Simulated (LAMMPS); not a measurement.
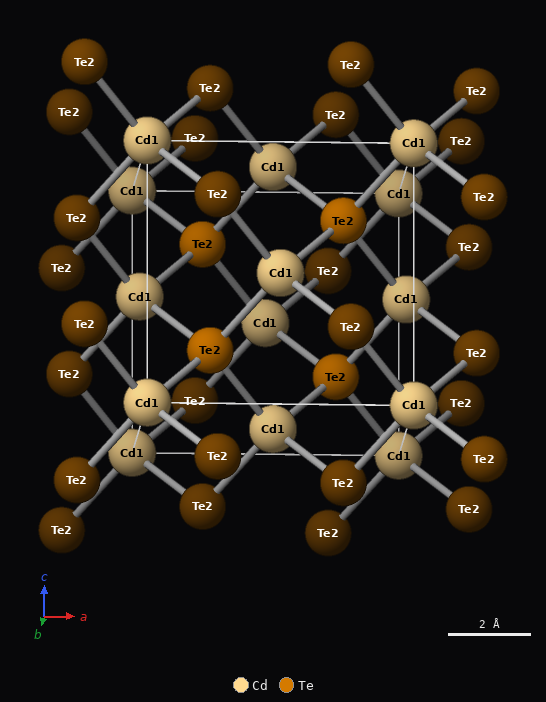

**Figure 1.** The input geometry (ball-and-stick view of the cell 4 times as large as that of the calculation, set on its symmetry axes, seen at an oblique angle; neighbours outside the cell are drawn fainter; atoms are numbered from 1 in the order of the input).

CdTe: geometry relaxation

- system: CdTe (2 atoms in the cell)
- method: classical potential CdTeZnSeHgS0.sw (style sw) (LAMMPS 22 Jul 2025 update 4)

The structure was built on a prototype by a generator. The geometry comes from this level: r2SCAN.

### Input file
```
units metal
boundary p p p
atom_style atomic
read_data data.lmp
pair_style sw
pair_coeff * * CdTeZnSeHgS0.sw Cd Te
thermo_style custom step pe press pxx pyy pzz pyz pxz pxy vol fmax
thermo_modify format float %.8f
dump 1 all custom 10 dump.lmp id type x y z fx fy fz
dump_modify 1 sort id format float %.8f
thermo 10
fix 1 all box/relax tri 0.0 vmax 0.001
min_style cg
minimize 0.0 1.0e-6 400 4000
minimize 0.0 1.0e-6 400 4000
unfix 1
undump 1
write_dump all custom end.lmp id type x y z modify sort id format float %.8f
run 0
```

### File data.lmp
```
crystal

2 atoms
2 atom types

0.0 4.63855701 xlo xhi
0.0 4.01710821 ylo yhi
0.0 3.78736594 zlo zhi
2.31927851 2.31927851 1.33903607 xy xz yz

Masses

1 112.4140
2 127.6000

Atoms

1 1 4.63855701 0.00000000 0.00000000
2 2 2.31927851 1.33903607 0.94684148
```

Command:
```bash
lmp -in in.lmp -log none -nocite
```

### Log
```
using 1 OpenMP thread(s) per MPI task
Reading data file ...
  triclinic box = (0 0 0) to (4.638557 4.0171082 3.7873659) with tilt (2.3192785 2.3192785 1.3390361)
WARNING: Triclinic box skew is large. LAMMPS will run inefficiently. (src/src/domain.cpp:221)
  1 by 1 by 1 MPI processor grid
  reading atoms ...
  2 atoms
  read_data CPU = 0.001 seconds
Neighbor list info ...
  max neighbors/atom: 2000, page size: 100000
  master list distance cutoff = 6.6320004
  ghost atom cutoff = 6.6320004
  binsize = 3.3160002, bins = 3 2 2
  1 neighbor lists, perpetual/occasional/extra = 1 0 0
  (1) pair sw, perpetual
      attributes: full, newton on
      pair build: full/bin/atomonly
      stencil: full/bin/3d
      bin: standard
Setting up cg style minimization ...
  Unit style    : metal
  Current step  : 0
WARNING: Energy due to 6 extra global DOFs will be included in minimizer energies
 (src/src/min.cpp:222)
Per MPI rank memory allocation (min/avg/max) = 4.208 | 4.208 | 4.208 Mbytes
   Step         PotEng         Press           Pxx            Pyy            Pzz            Pyz            Pxz            Pxy           Volume          Fmax
         0  -4.34332539 -15163.65648493 -15163.65573009 -15163.65613873 -15163.65758597 0.00007959 -0.00066278 -0.00093731 70.57220686 0.00000004
        10  -4.35515335 -3425.19209904 -3629.59778182 -3220.14011158 -3425.83840373 -631.97019349 -1249.75145476 -1678.64888706 68.51735850 0.03607263
        20  -4.35599868 -8.81673774 -12.16563919 -5.00619708 -9.27837694 5.55019038 -3.76042280 -4.66579566 67.96292691 0.00032661
        30  -4.35599869 0.00079204 -0.04709954 0.05128289 -0.00180722 -0.05314112 0.03613859 0.06691916 67.96152073 0.00000225
        33  -4.35599869 -0.00055436 0.00355304 -0.00477885 -0.00043727 0.00429776 -0.00107281 0.00391055 67.96152094 0.00000038
Loop time of 0.00108879 on 1 procs for 33 steps with 2 atoms

94.9% CPU use with 1 MPI tasks x 1 OpenMP threads

Minimization stats:
  Stopping criterion = force tolerance
  Energy initial, next-to-last, final =
     -4.34332539451871  -4.35599869300547   -4.3559986930055
  Force two-norm initial, final = 1.1568789 7.2796639e-07
  Force max component initial, final = 0.6679244 3.7797732e-07
  Final line search alpha, max atom move = 1 3.7797732e-07
  Iterations, force evaluations = 33 50

MPI task timing breakdown:
Section |  min time  |  avg time  |  max time  |%varavg| %total
---------------------------------------------------------------
Pair    | 0.00054    | 0.00054    | 0.00054    |   0.0 | 49.60
Neigh   | 0          | 0          | 0          |   0.0 |  0.00
Comm    | 6.3466e-05 | 6.3466e-05 | 6.3466e-05 |   0.0 |  5.83
Output  | 9.1722e-05 | 9.1722e-05 | 9.1722e-05 |   0.0 |  8.42
Modify  | 0          | 0          | 0          |   0.0 |  0.00
Other   |            | 0.0003936  |            |       | 36.15

Nlocal:              2 ave           2 max           2 min
Histogram: 1 0 0 0 0 0 0 0 0 0
Nghost:            187 ave         187 max         187 min
Histogram: 1 0 0 0 0 0 0 0 0 0
Neighs:              0 ave           0 max           0 min
Histogram: 1 0 0 0 0 0 0 0 0 0
FullNghs:           68 ave          68 max          68 min
Histogram: 1 0 0 0 0 0 0 0 0 0

Total # of neighbors = 68
Ave neighs/atom = 34
Neighbor list builds = 0
Dangerous builds = 0
Setting up cg style minimization ...
  Unit style    : metal
  Current step  : 33
WARNING: Energy due to 6 extra global DOFs will be included in minimizer energies
 (src/src/min.cpp:222)
Per MPI rank memory allocation (min/avg/max) = 5.459 | 5.459 | 5.459 Mbytes
   Step         PotEng         Press           Pxx            Pyy            Pzz            Pyz            Pxz            Pxy           Volume          Fmax
        33  -4.35599869 -0.00055436 0.00355304 -0.00477885 -0.00043727 0.00429776 -0.00107281 0.00391055 67.96152094 0.00000038
        34  -4.35599869 0.00034760 -0.00454661 0.00528790 0.00030150 -0.00225044 -0.00174695 0.00095690 67.96152080 0.00000010
Loop time of 0.000104678 on 1 procs for 1 steps with 2 atoms

0.0% CPU use with 1 MPI tasks x 1 OpenMP threads

Minimization stats:
  Stopping criterion = force tolerance
  Energy initial, next-to-last, final =
      -4.3559986930055   -4.3559986930055  -4.35599869300551
  Force two-norm initial, final = 7.2549183e-07 3.6597613e-07
  Force max component initial, final = 3.7797732e-07 2.2430364e-07
  Final line search alpha, max atom move = 1 2.2430364e-07
  Iterations, force evaluations = 1 2

MPI task timing breakdown:
Section |  min time  |  avg time  |  max time  |%varavg| %total
---------------------------------------------------------------
Pair    | 3.0498e-05 | 3.0498e-05 | 3.0498e-05 |   0.0 | 29.14
Neigh   | 0          | 0          | 0          |   0.0 |  0.00
Comm    | 4.373e-06  | 4.373e-06  | 4.373e-06  |   0.0 |  4.18
Output  | 0          | 0          | 0          |   0.0 |  0.00
Modify  | 0          | 0          | 0          |   0.0 |  0.00
Other   |            | 6.981e-05  |            |       | 66.69

Nlocal:              2 ave           2 max           2 min
Histogram: 1 0 0 0 0 0 0 0 0 0
Nghost:            187 ave         187 max         187 min
Histogram: 1 0 0 0 0 0 0 0 0 0
Neighs:              0 ave           0 max           0 min
Histogram: 1 0 0 0 0 0 0 0 0 0
FullNghs:           68 ave          68 max          68 min
Histogram: 1 0 0 0 0 0 0 0 0 0

Total # of neighbors = 68
Ave neighs/atom = 34
Neighbor list builds = 0
Dangerous builds = 0
WARNING: No fixes with time integration, atoms won't move
Setting up Verlet run ...
  Unit style    : metal
  Current step  : 34
  Time step     : 0.001
Per MPI rank memory allocation (min/avg/max) = 3.083 | 3.083 | 3.083 Mbytes
   Step         PotEng         Press           Pxx            Pyy            Pzz            Pyz            Pxz            Pxy           Volume          Fmax
        34  -4.35599869 0.00034760 -0.00454661 0.00528790 0.00030150 -0.00225044 -0.00174695 0.00095690 67.96152080 0.00000010
Loop time of 1.206e-06 on 1 procs for 0 steps with 2 atoms

82.9% CPU use with 1 MPI tasks x 1 OpenMP threads

MPI task timing breakdown:
Section |  min time  |  avg time  |  max time  |%varavg| %total
---------------------------------------------------------------
Pair    | 0          | 0          | 0          |   0.0 |  0.00
Neigh   | 0          | 0          | 0          |   0.0 |  0.00
Comm    | 0          | 0          | 0          |   0.0 |  0.00
Output  | 0          | 0          | 0          |   0.0 |  0.00
Modify  | 0          | 0          | 0          |   0.0 |  0.00
Other   |            | 1.206e-06  |            |       |100.00

Nlocal:              2 ave           2 max           2 min
Histogram: 1 0 0 0 0 0 0 0 0 0
Nghost:            187 ave         187 max         187 min
Histogram: 1 0 0 0 0 0 0 0 0 0
Neighs:              0 ave           0 max           0 min
Histogram: 1 0 0 0 0 0 0 0 0 0
FullNghs:           68 ave          68 max          68 min
Histogram: 1 0 0 0 0 0 0 0 0 0

Total # of neighbors = 68
Ave neighs/atom = 34
Neighbor list builds = 0
Dangerous builds = 0
```

### Trajectory as extended XYZ (Å, eV, eV/Å), 6 frames, from step=0 to step=34
```
2
Lattice="4.6386 0.0000 0.0000 2.3193 4.0171 0.0000 2.3193 1.3390 3.7874" Properties=species:S:1:pos:R:3:forces:R:3 step=0 energy=-4.34333 pressure_GPa=-1.52
Cd    0.0000    0.0000    0.0000    0.0000   0.0000   0.0000
Te    2.3193    1.3390    0.9468    0.0000   0.0000   0.0000
2
Lattice="4.5922 0.0000 0.0000 2.3124 3.9785 0.0000 2.3140 1.3371 3.7502" Properties=species:S:1:pos:R:3:forces:R:3 step=10 energy=-4.35515 pressure_GPa=-0.34
Cd    0.0239    0.0195    0.0186    0.0361   0.0089  -0.0002
Te    2.3272    1.3480    0.9561   -0.0361  -0.0089   0.0002
2
Lattice="4.5807 0.0000 0.0000 2.2903 3.9669 0.0000 2.2903 1.3222 3.7401" Properties=species:S:1:pos:R:3:forces:R:3 step=20 energy=-4.35600 pressure_GPa=-0.00
Cd    0.0289    0.0251    0.0236    0.0003   0.0001   0.0000
Te    2.3193    1.3474    0.9587   -0.0003  -0.0001   0.0000
2
Lattice="4.5806 0.0000 0.0000 2.2903 3.9669 0.0000 2.2903 1.3223 3.7401" Properties=species:S:1:pos:R:3:forces:R:3 step=30 energy=-4.35600 pressure_GPa=0.00
Cd    0.0290    0.0251    0.0236    0.0000   0.0000   0.0000
Te    2.3193    1.3474    0.9587    0.0000   0.0000   0.0000
2
Lattice="4.5806 0.0000 0.0000 2.2903 3.9669 0.0000 2.2903 1.3223 3.7401" Properties=species:S:1:pos:R:3:forces:R:3 step=33 energy=-4.35600 pressure_GPa=-0.00
Cd    0.0290    0.0251    0.0236    0.0000   0.0000   0.0000
Te    2.3193    1.3474    0.9587    0.0000   0.0000   0.0000
2
Lattice="4.5806 0.0000 0.0000 2.2903 3.9669 0.0000 2.2903 1.3223 3.7401" Properties=species:S:1:pos:R:3:forces:R:3 step=34 energy=-4.35600 pressure_GPa=0.00
Cd    2.3193    1.3474    3.7637    0.0000   0.0000   0.0000
Te    2.3193    1.3474    0.9587    0.0000   0.0000   0.0000
```

### Results in brief

- outcome: converged
- space group (tolerance 0.01 Å): F-43m (216)
- potential energy: −4.3560 eV
- pressure: 0.00 GPa
- final volume: 67.96 Å³
- final cell: a = 4.581 Å, b = 4.581 Å, c = 4.581 Å, α = 60.00°, β = 60.00°, γ = 60.00°
- hardware: 1 thread of Arm Neoverse N1, 98 GiB of memory available, shared host
- peak memory: 0.03 GiB

Timing: the LAMMPS run behind this (2 atoms in its input) needed 0.16 s on one thread of Arm Neoverse N1. The machine was shared with other jobs, which can slow a run.
